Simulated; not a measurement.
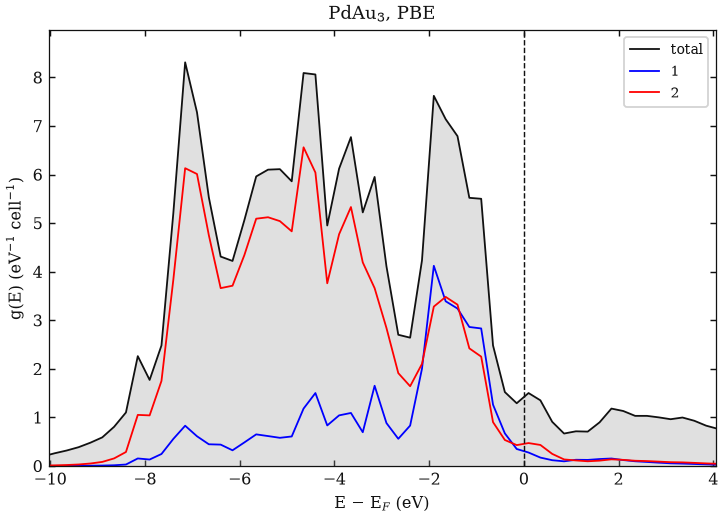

Density of states. Energies are counted from the Fermi level. The partial curves are projected on Löwdin-orthogonalised atomic shells; they sum to less than the total at higher energies, where shells without a projector contribute.

Calculation on PdAu3, space group Pm-3m (No. 221), 4 atoms in the cell.

Computed with an electronic-structure code: DFT with PBE, PAW plane waves, no spin polarisation, 9×9×9 k mesh, 420 eV cutoff, Fermi-Dirac smearing of 0.1 eV.

Q: Assign each number in the legend. The candidates: Au 5d, Pd 4d.

A: 1 is Pd 4d; 2 is Au 5d.

Q: What is the density of states at the Fermi level?

A: It is a metal. The density of states at the Fermi level is about 1.4 per eV and cell (mean within 0.25 eV), or 0.35 per atom.

The structure was built from a prototype or by substitution, so it need not be a known phase. The cell is at 47 GPa in this functional. Spin-orbit coupling is left out, which matters for Au.

Timing: the run behind this (4 atoms in its input) took 21 s of wall time on one thread (processor not recorded). The program was a development build.
